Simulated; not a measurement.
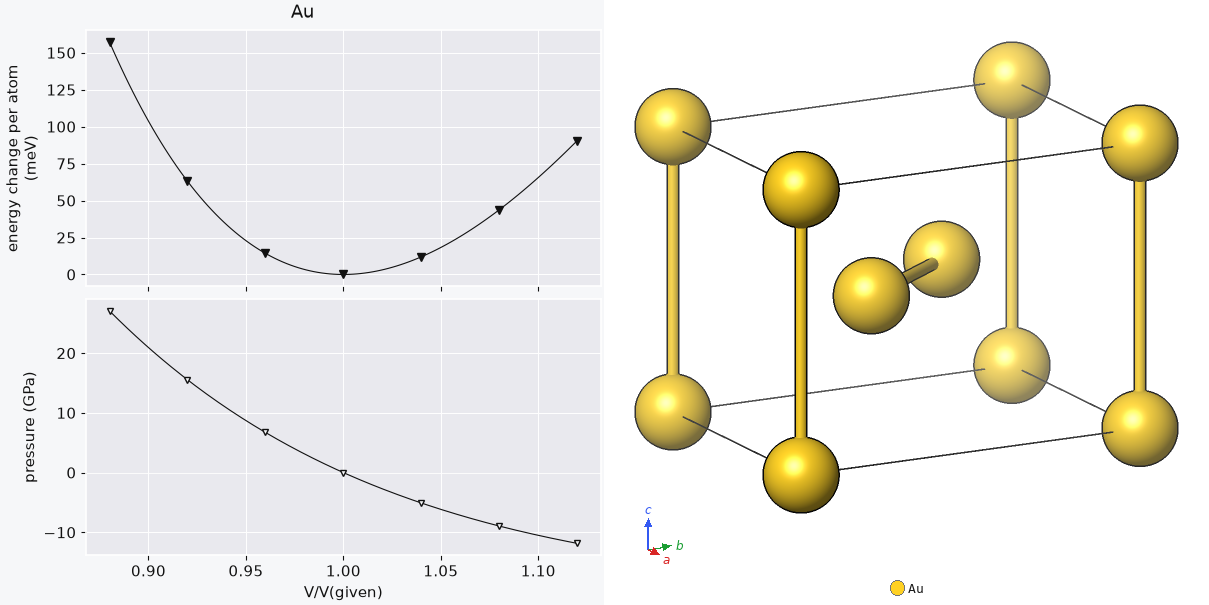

The plot gives the computed energy change per atom and pressure against V/V(given) for Au, space group P6/mmm (No. 191). The conventional cell is drawn beside the plot.

The given structure:
```
Au
1.0
     4.70327    0.00000    0.00000
    -2.35164    4.07316    0.00000
     0.00000    0.00000    2.80601
Au
3
Cartesian
  0.0000 0.0000 0.0000
  0.0000 2.7154 1.4030
  2.3516 1.3577 1.4030
```

Calculation: plane-wave DFT, scalar-relativistic PAW made under PBE with cores redone for the functional, no dispersion; the given relaxed cell is scaled uniformly, energy at zero smearing counts from the unscaled cell, pressure at the given Fermi-Dirac smearing is positive in compression. Level: r2SCAN, no spin polarisation.

- wave cutoff: 500 eV
- smearing width: 0.1 eV
- k mesh: 9×9×13

V(given) is 17.92 Å³/atom.

Give the fitted equation-of-state parameters.

A third-order Birch–Murnaghan fit gives V0 = 17.92 Å³/atom, B0 = 146 GPa and B′ = 5.9.

What does the pressure do across the range?

It falls from 27.06 GPa at V/V(given) 0.88 to −11.85 GPa at 1.12, and changes sign near 1.00.

Run times: 7 timed runs behind this (r2SCAN equation of state; inputs of 3 atoms) took 17 to 38 s of wall time each (median 27 s), on one thread of Intel Xeon Platinum 8259CL (Skylake/Cascade Lake). The hosts were shared with other jobs. The program was a development build.
